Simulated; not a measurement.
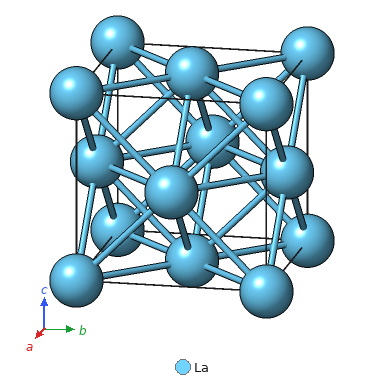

System: La, space group Fm-3m (No. 225). The picture shows the conventional cell.

The given structure:
```xyz
1
Lattice="0.0000 2.7152 2.7152 2.7152 0.0000 2.7152 2.7152 2.7152 0.0000" Properties=species:S:1:pos:R:3 pbc="T T T"
La    0.0000    0.0000    0.0000
```

Computed with an electronic-structure code: plane-wave DFT, scalar-relativistic PAW made under PBE with cores redone for the functional, no dispersion; the given relaxed cell is scaled uniformly, energy at zero smearing counts from the unscaled cell, pressure at the given Fermi-Dirac smearing is positive in compression. Level: BLYP, no spin polarisation.

wave cutoff 420 eV; smearing width 0.1 eV; k mesh 16×16×16.

V(given) is 40.03 Å³/atom; the printed pressures vanish at a volume slightly off the minimum of the energy fit, as a finite basis (Pulay stress) and smearing make them.

What does the calculation give for the energy change per atom and pressure against V/V(given)? The V/V(given) takes the values 0.88, 0.92, 0.96, 1.00, 1.04, 1.08, 1.12.

A third-order Birch–Murnaghan fit gives V0 = 39.75 Å³/atom, B0 = 24.8 GPa. The energy change per atom is 46.16 meV at V/V(given) 0.88 and 42.92 meV at 1.12; the lowest computed point is at V/V(given) 1.00 (0.00 meV), in a single well. The pressure falls from 3.66 GPa at V/V(given) 0.88 to −2.40 GPa at 1.12, and changes sign near 1.00.

```csv
V/V(given),energy change per atom (meV),pressure (GPa)
0.88,46.16,3.66
0.92,18.06,2.21
0.96,3.36,0.99
1.00,0.00,-0.06
1.04,6.33,-0.96
1.08,21.02,-1.74
1.12,42.92,-2.40
```

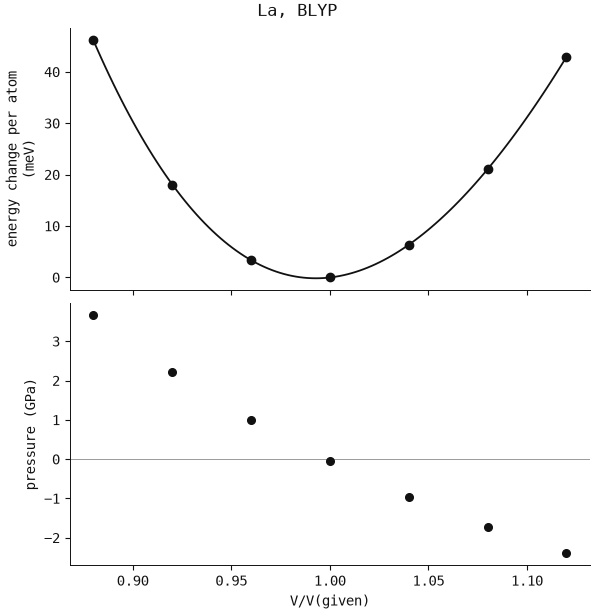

Run times: 7 timed runs behind this (BLYP equation of state) needed 1.8 to 2.6 s of wall time each (median 2 s), on 2 threads (processor not recorded). The program was a development build.
